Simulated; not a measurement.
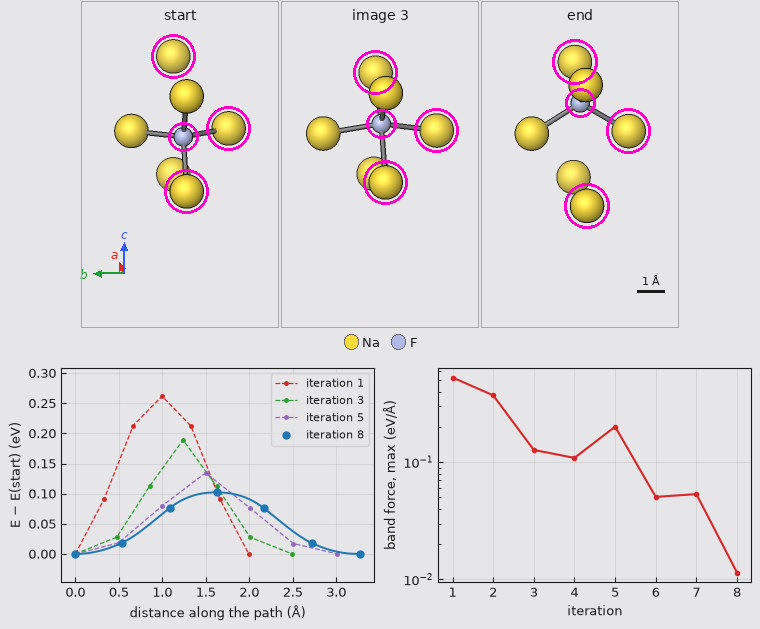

A nudged-elastic-band calculation for Na with an interstitial F (17 atoms in the cell). Images are numbered from 0 (start) to 6 (end). The plot follows the band through its iterations. A ball-and-stick model of the atoms within 3.7 Å of the middle of the path, seen from a free direction. The atoms that move most are ringed. Bonds to atoms that aren't drawn are left out.

The calculation used DFT LDA, scalar-relativistic, plane waves, PAW.

Input
```yaml
crystal:
  lattice:
    - [8.46, 0.0, 0.0]
    - [0.0, 8.46, 0.0]
    - [0.0, 0.0, 8.46]
  atoms:
    - { symbol: Na, position: [-0.00911768, -0.00010883, -0.03222274] }
    - { symbol: Na, position: [0.53104633, -0.00011904, 0.02040922] }
    - { symbol: Na, position: [0.00631537, 0.49986766, -0.01432298] }
    - { symbol: Na, position: [-0.00921786, -0.0001075, 0.53150582] }
    - { symbol: Na, position: [0.24426687, 0.23596285, 0.2494587] }
    - { symbol: Na, position: [0.48465029, 0.4998999, 0.01721894] }
    - { symbol: Na, position: [0.53067947, -0.00011942, 0.47893273] }
    - { symbol: Na, position: [0.7664902, 0.2674547, 0.24954377] }
    - { symbol: Na, position: [0.00637696, 0.49987328, 0.51336348] }
    - { symbol: Na, position: [0.24424131, 0.76380396, 0.24946647] }
    - { symbol: Na, position: [0.25991688, 0.21806731, 0.74955001] }
    - { symbol: Na, position: [0.48453675, 0.49990564, 0.4817936] }
    - { symbol: Na, position: [0.76652793, 0.7323062, 0.24955095] }
    - { symbol: Na, position: [0.71971495, 0.27043122, 0.74953998] }
    - { symbol: Na, position: [0.25993917, 0.78176574, 0.74955047] }
    - { symbol: Na, position: [0.71980105, 0.72939647, 0.74953798] }
    - { symbol: F, position: [0.1254292, -0.00010115, 0.74955297] }
basis:
  ecutwfc: 420.0
kpoints:
  mp_grid: { grid: [2, 2, 2] }
hamiltonian:
  xc: lda
scf:
  occupations: { method: fermi_dirac, width: 0.05 }
  lower_state_search: "off"
neb:
  images: 5
  f_tol: 0.05
  initial_path: linear
  max_iterations: 80
  spring: 1.0
  final_atoms:
    - { symbol: Na, position: [0.03226773, -0.00015344, 0.01006434] }
    - { symbol: Na, position: [0.46787726, -0.00015431, 0.01006946] }
    - { symbol: Na, position: [0.01437462, 0.49994611, -0.00649271] }
    - { symbol: Na, position: [-0.0223658, -0.00012838, 0.46813478] }
    - { symbol: Na, position: [0.25012331, 0.27145619, 0.28122164] }
    - { symbol: Na, position: [0.48579475, 0.49994637, -0.00646867] }
    - { symbol: Na, position: [0.52256455, -0.00012841, 0.46808819] }
    - { symbol: Na, position: [0.75008847, 0.26857918, 0.23302233] }
    - { symbol: Na, position: [-0.01868713, 0.49990469, 0.51549501] }
    - { symbol: Na, position: [0.25012339, 0.72833764, 0.2812698] }
    - { symbol: Na, position: [0.2501333, 0.21742033, 0.73974085] }
    - { symbol: Na, position: [0.51888357, 0.4999041, 0.51545772] }
    - { symbol: Na, position: [0.75008898, 0.73120672, 0.23306367] }
    - { symbol: Na, position: [0.75005031, 0.23550792, 0.75625931] }
    - { symbol: Na, position: [0.2501343, 0.78243186, 0.73972849] }
    - { symbol: Na, position: [0.75005061, 0.7643054, 0.75622519] }
    - { symbol: F, position: [0.25002801, -2.438e-05, 0.8750253] }
  order_check: true
```

Launched with:
```bash
dft run input.yaml --threads 4 --pin off --max-ram 10240MiB --backend cpu --events-out ev --progress --plain --runs-dir out
```

> How did the profile develop, and is the result final?

The run is converged, with reservations. The band converged in 8 iterations. The largest component of the band force went from 0.53 to 0.011 eV/Å. The climbing image converged on the top of the path. A check of its curvatures didn't confirm a first-order saddle. The first iteration put the highest image at 0.262 eV. The barrier is about 0.102 eV in both directions, with image 3 at the top; the ends have the same energy.

Limits of the set-up: the cell has an odd number of electrons but was run without spin polarisation; the k-point mesh may be coarse for a cell with partly filled bands; the periodic images lie only 8.5 Å apart, so the values are limited by the cell's size.

The run took 8.4 min on 4 threads of Intel(R) Xeon(R) Platinum 8488C (Sapphire Rapids), on a shared host, peak memory 2.5 GiB.
